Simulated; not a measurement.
## P: band-structure calculation

- system: P (6 atoms in the cell)
- method: DFT PBE, scalar-relativistic, plane waves, PAW, no spin polarisation

The structure was made by a generator, so it may or may not be a known phase. Figures and captions count atoms from 1; the log counts them from 0 in places.

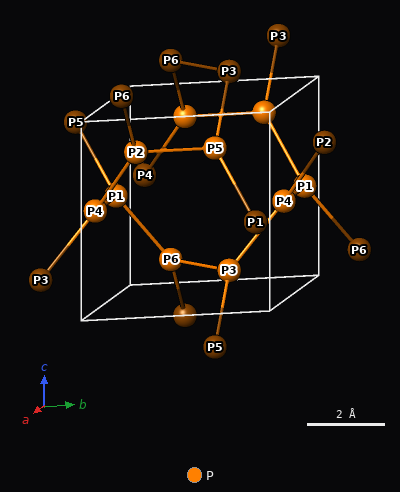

**Figure 1.** The structure as given in the input (ball-and-stick view of the cell of the calculation, seen slightly off an axis; neighbours outside the cell are drawn fainter; atoms are numbered from 1 in the order of the input). An atom can appear more than once, as a periodic image. Near neighbours in the periodic cell (some may lie outside the picture): P has 3 P at 2.15 to 2.31 Å.

Input:
```yaml
crystal:
  lattice:
    - [5.1222199329, 0.0, 0.0]
    - [-2.5611099665, 4.4359725857, 0.0]
    - [0.0, 0.0, 5.3034313423]
  atoms:
    - { symbol: P, position: [0.2900909461, 0.0, 0.5] }
    - { symbol: P, position: [0.0, 0.2900909461, 0.8333333333] }
    - { symbol: P, position: [0.7099090539, 0.7099090539, 0.1666666667] }
    - { symbol: P, position: [0.7099090539, 0.0, 0.5] }
    - { symbol: P, position: [0.0, 0.7099090539, 0.8333333333] }
    - { symbol: P, position: [0.2900909461, 0.2900909461, 0.1666666667] }
basis:
  ecutwfc: 420
kpoints:
  mp_grid: { grid: [12, 12, 8] }
  band_path:
    path:
      - [[0.0, 0.0, 0.0], [0.5, 0.0, 0.0], [0.33333333, 0.33333333, 0.0], [0.0, 0.0, 0.0], [0.0, 0.0, 0.5], [0.5, 0.0, 0.5], [0.33333333, 0.33333333, 0.5], [0.0, 0.0, 0.5]]
      - [[0.5, 0.0, 0.5], [0.5, 0.0, 0.0]]
      - [[0.33333333, 0.33333333, 0.5], [0.33333333, 0.33333333, 0.0]]
    npoints: 14
hamiltonian:
  xc: pbe
scf:
  occupations: { method: gaussian, width: 0.1 }
  n_extra_bands: 15
output:
  forces: true
  stress: true
  eigenvalues: true
  populations: true
  dos: { projected: true, de: 0.02, nscf_kmesh: { grid: [15, 15, 10] } }
  bader: true
  write_density: true
  write_potential: true
  elf: true
  volumetric_format: npy
```

Run on 1 thread of Intel Xeon @ 2.50GHz (Skylake/Cascade Lake), 189 GiB of memory available, shared host.

Launched with:
```bash
dft run input.yaml --threads 1 --pin off --max-ram 2560MiB --backend cpu --events-out ev --progress --plain --runs-dir out
```

Output:
```
scf.n_extra_bands = 15 over 15 filled bands (N_el = 30.0): the run solves 30 bands
Engine: dft, x86_64-unknown-linux-gnu
Pseudopotentials: kind: paw
Pseudopotential: P, paw, valence charge 5, recommended cutoff 420 eV (normal), P.paw
Functional definition: PBE
  parameter kappa = 0.804
  parameter beta = 0.06672455060314922
  exchange = pbe_x(kappa = kappa, mu = beta*pi^2/3)
  correlation = pbe_c(beta = beta)
Crystal: 6 atoms, lattice volume = 120.505 Å³
Basis set: ecut = 420 eV, 2375 PW (Γ), exchange–correlation on 72×72×72 points (8 copies of the dense FFT grid, shifted against one another)
Bands: 30, of which v1, the nominal top of the filled ones, is band 15 counted from 1 (14 counted from 0)
Symmetry: 12 space group operations
Space group: P6422 (ITA 181), of the structure as read, at distance tolerance 4.9e-5 Å
k-points: 95 of 1152 (time reversal used)
Non-local potential: P, projectors of the file, l = 0: 2, l = 1: 2, l = 2: 2
PAW form: soft (Blöchl's): semilocal exchange-correlation on the pseudo side does not see the compensation charge
PAW one-centre angular grid: P, 110 points (default); XC on 64 Gauss nodes
Initial density: superposition of atomic densities (neutral atoms: chi_scale 0, normalization atom), corrected by the library's trained network
Initial wavefunctions: pseudopotential atomic-orbital guess
Functional: x = pbe(κ = 0.804, μ = 0.2195149727645171), c = pbe(β = 0.06672455060314922)
SCF iter   1: F=—  HF=-4530.483252 eV  |F-HF|=—  |Δ(HF+E_count)|=         —  Δρ=5.28e-3  dr2=3.46e-2  ethr=1.77e-3  ⟨swp⟩=7.6  Hψ=18294  notcnv=0  defer=182
preconditioner: auto → Kerker (q_TF=auto, 2.164 Å⁻¹)  [metal: Δε(μ)=0.010 eV  Ē_g=11.060 eV  σ=0.100 eV  W_gap=0.06  n_scr=20 (ndim 8)  ℏωp=18.5 eV  f_vac=0.000  D(μ)=1.44/eV (n_scr^D=8)]
SCF iter   2: F=—  HF=-4530.479065 eV  |F-HF|=—  |Δ(HF+E_count)|=   4.19e-3  Δρ=2.65e-3  dr2=9.81e-3  ethr=1.15e-4  ⟨swp⟩=2.2  Hψ=4418  notcnv=0  defer=257
SCF iter   3: F=—  HF=-4530.476840 eV  |F-HF|=—  |Δ(HF+E_count)|=   2.23e-3  Δρ=4.48e-4  dr2=5.53e-4  ethr=3.27e-5  ⟨swp⟩=2.6  Hψ=3489  notcnv=0  defer=257
SCF iter   4: F=—  HF=-4530.476816 eV  |F-HF|=—  |Δ(HF+E_count)|=   2.39e-5  Δρ=1.88e-4  dr2=8.21e-5  ethr=1.84e-6  ⟨swp⟩=2.8  Hψ=3466  notcnv=0  defer=257
SCF iter   5: F=—  HF=-4530.476840 eV  |F-HF|=—  |Δ(HF+E_count)|=   2.43e-5  Δρ=9.01e-5  dr2=1.06e-5  ethr=2.74e-7  ⟨swp⟩=2.0  Hψ=3438  notcnv=0  defer=257
SCF iter   6: F=—  HF=-4530.476838 eV  |F-HF|=—  |Δ(HF+E_count)|=   2.01e-6  Δρ=2.55e-5  dr2=8.22e-7  ethr=3.53e-8  ⟨swp⟩=2.8  Hψ=3502  notcnv=0  defer=257
SCF iter   7: F=-4530.476838 eV  HF=-4530.476838 eV  |F-HF|=1.61e-8  |Δ(HF+E_count)|=   7.31e-8  Δρ=6.23e-6  dr2=5.69e-8  ethr=3.33e-10  ⟨swp⟩=18.3  Hψ=25246  notcnv=0
SCF 1 converged in 7 iterations: F = -4530.476838 eV  dr2 = 5.69e-8
  greatest PAW one-centre occupation: 0.812 electrons in one spin orbital (limit 2), on the P atom at site 5 (counted from 0), in its partial waves of l = 0
```

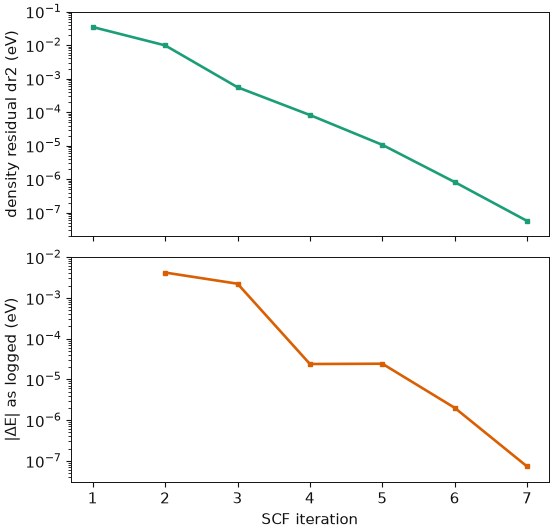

**Figure 2.** Convergence of the self-consistent field: density residual dr2 and size of the energy change against the SCF iteration. The residual falls at every step.

```
NSCF: frozen V_eff on 129 k-points
NSCF: frozen V_eff on 162 k-points
SCF converged after 7 iterations
Free energy (F): -4530.476838 eV
Harris-Foulkes:  -4530.476838 eV  (|F-HF|=1.61e-8)
Internal energy: -4530.469591 eV  (E = F + TS)
E sigma→0 (E₀):  -4530.473215 eV
Entropy (-TS):   -0.007247 eV (-1.208 meV/atom)
Fermi energy:    6.319494 eV
--- Per-component energies (eV) ---
  E_band       = 8.583696
  E_kinetic    = 416.750274
  E_local      = -433.274186  (includes V_loc(G=0)·N_el)
  E_nonlocal   = 202.347797
  E_hartree    = 113.796320
  E_xc         = -365.256490
  E_vxc        = -359.925427  (∫ρ·V_xc dr)
  E_paw        = -3415.622779  (= ΣΔE_a)
  E_vpaw       = -44.906146  (= ΣTr[D̂ρ^β])
  E_aug_tail   = 0.000020  (compensation charges beyond the density's cutoff)
  E_ewald      = -1049.210548
  E_smearing   = -0.007247  (= −TS)
  E_closure    = 0.000000  (closes the sum)
  Σ components = -4530.476838   (vs F -4530.476838, Δ=0.00e0)
--- Forces (eV/Å), atoms counted from 1 ---
  atom   1  P     -0.00025184    -0.00000000     0.00000000
  atom   2  P      0.00012592    -0.00021810     0.00000000
  atom   3  P      0.00012592     0.00021810     0.00000000
  atom   4  P      0.00025184     0.00000000     0.00000000
  atom   5  P     -0.00012592     0.00021810     0.00000000
  atom   6  P     -0.00012592    -0.00021810     0.00000000
  max |Σ_I F_I| component: 3.71e-16 eV/Å
--- Stress (GPa, compression-positive) ---
       -0.002532      -0.000000       0.000000
       -0.000000      -0.002532       0.000000
        0.000000      -0.000000      -0.002414
  P = ⅓ Tr σ = -0.0025 GPa (-0.025 kbar)
--- Band table (eV; the first three rows and the last of 95) ---
  k-point 0: bands = ["-8.4290", "-5.1160", "-5.1160", "-3.2464", "-3.2464", "-0.5437", "0.7435", "0.7435", "0.9507", "2.2952", "4.7225", "4.7225", "5.1720", "5.1720", "5.4361", "5.5183", "6.5898", "6.5898", "8.9751", "8.9751", "10.4190", "12.7718", "12.7718", "13.0334", "13.0334", "13.8037", "14.0662", "14.1580", "16.4660", "16.4660"]
  k-point 1: bands = ["-8.3679", "-5.7677", "-4.4883", "-3.4374", "-2.9724", "-0.5120", "0.5215", "0.5329", "0.8841", "2.6738", "4.1832", "4.7781", "5.1732", "5.3419", "5.7046", "5.7545", "6.0912", "7.2593", "8.3285", "9.8673", "10.6487", "12.0341", "12.6858", "12.8641", "12.9146", "13.7352", "13.7966", "15.2273", "15.2935", "15.5149"]
  k-point 2: bands = ["-8.1862", "-6.4002", "-3.9410", "-3.5587", "-2.6054", "-0.4210", "-0.1936", "0.2934", "0.8591", "3.2895", "3.7241", "4.8610", "5.1331", "5.2634", "5.3558", "6.2360", "6.9184", "7.6336", "8.0943", "10.8445", "11.1034", "11.2657", "11.8846", "12.6167", "12.8865", "13.7547", "13.9944", "14.2160", "14.3954", "15.3151"]
  k-point 94: bands = ["-6.6938", "-6.2815", "-6.2815", "-4.0673", "-4.0673", "0.2943", "0.7507", "1.8600", "1.8600", "2.7168", "4.1767", "4.1767", "4.9216", "5.5691", "6.7324", "6.7324", "7.9434", "7.9434", "8.9010", "8.9010", "9.9338", "11.4991", "11.4991", "12.4569", "12.9700", "12.9700", "13.8699", "13.9453", "13.9453", "14.2333"]
--- Löwdin populations: 6 sites ---
  site symbol       q [e]
     0      P      4.9126
     1      P      4.9126
     2      P      4.9126
     3      P      4.9126
     4      P      4.9126
     5      P      4.9126
  spilling = 0.017474 (of n_electrons = 30.000000)
--- Bader charges: 6 sites ---
  site symbol  charge [e]  shift [e]
     0      P      0.0000     0.0000
     1      P      0.0000     0.0000
     2      P      0.0000     0.0000
     3      P      0.0000     0.0000
     4      P      0.0000     0.0000
     5      P      0.0000     0.0000
  estimated error of the sums over rays = 2.2e-4 e
```

File bader_charges.tsv:
```
# site	symbol	x_ang	y_ang	z_ang	partial_charge_e	electrons	volume_ang3	relative_density_drop	shared_charge_e	partial_wave_shift_e
# quadrature_error_electrons = 2.2e-4
0	P	1.4859	0.0000	2.6517	0.00000	15.00000	20.08	-	0.00000	0.00000
1	P	-0.7430	1.2868	4.4195	-0.00001	15.00001	20.08	-	-0.00001	0.00000
2	P	1.8182	3.1491	0.8839	-0.00001	15.00001	20.08	-	-0.00001	0.00000
3	P	3.6363	0.0000	2.6517	0.00001	14.99999	20.08	-	0.00001	0.00000
4	P	-1.8182	3.1491	4.4195	0.00001	14.99999	20.08	-	0.00001	0.00000
5	P	0.7430	1.2868	0.8839	0.00000	15.00000	20.08	-	0.00000	0.00000
```

File populations.tsv:
```
# site	symbol	l	j	q
# orbitals = lowdin
# n_electrons = 30.000000
# spilling = 0.017474
0	P	0_3S	-	1.601638
0	P	1_3P	-	3.310992
1	P	0_3S	-	1.601638
1	P	1_3P	-	3.310992
2	P	0_3S	-	1.601638
2	P	1_3P	-	3.310992
3	P	0_3S	-	1.601638
3	P	1_3P	-	3.310992
4	P	0_3S	-	1.601638
4	P	1_3P	-	3.310992
5	P	0_3S	-	1.601638
5	P	1_3P	-	3.310992
```

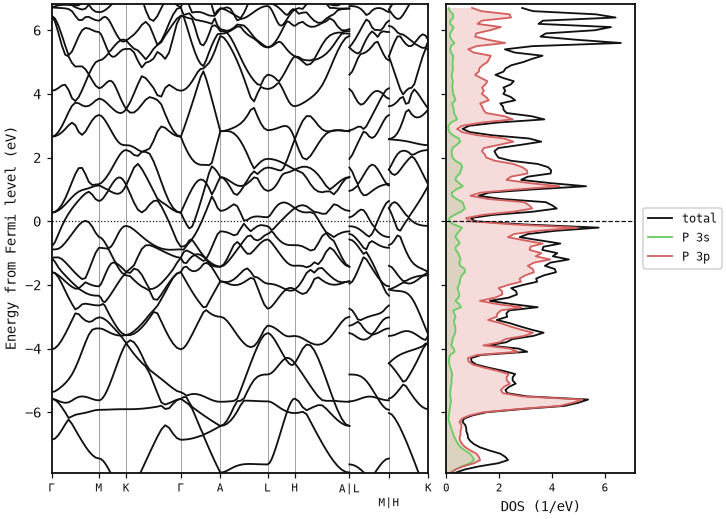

**Figure 3.** Band structure along Γ–M–K–Γ–A–L–H–A|L–M|H–K and density of states (projected on Löwdin-orthogonalised atomic shells), with energies from the Fermi level. Bands cross the Fermi level: a metal at this level of theory.

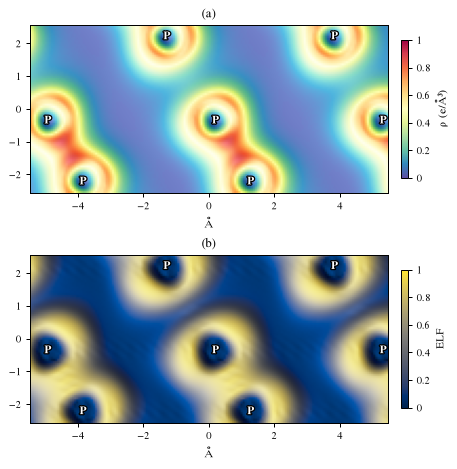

**Figure 4.** (a) valence charge density (pseudo); (b) ELF on the (001) plane of the conventional cell. The section cuts through P sites. P–P (2.15 Å): ρ is about 0.81 e/Å³ halfway, a local maximum along the line; the ELF peaks at about 0.85 between the atoms, which marks localised, shared-pair bonding. Away from the nuclei the density in this plane falls to 0.03 e/Å³ at its lowest. The fields are those of the smooth PAW valence density.

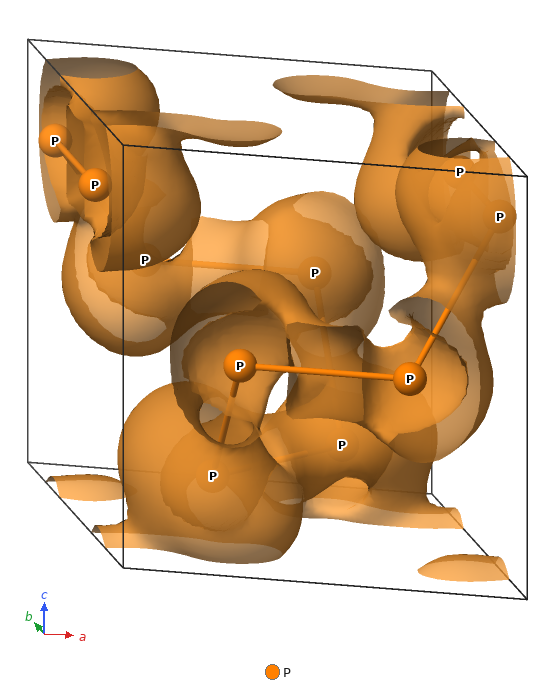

**Figure 5.** Isosurface of the ELF at 0.7 (orange), seen slightly off an axis. Core shells and regions of very low density are left out. Sticks mark near contacts. The outline is the cell set on symmetry axes. Values along some short contacts: P–P (2.15 Å): the ELF peaks at about 0.85 between the atoms, which marks a covalent bond. P–P (2.31 Å): the ELF peaks at about 0.85 between the atoms, which marks localised, shared-pair bonding.

Key numbers:

- outcome: converged
- space group (tolerance 0.01 Å): P6₄22 (181)
- electrons treated: 30
- free energy: −4530.4768 eV
- Fermi energy: 6.319 eV
- gap on the k-point mesh: none (metallic)
- pressure: 0.00 GPa
- largest force (length of the vector): under 0.001 eV/Å
- wall time: 5.3 min
- peak memory: 0.64 GiB
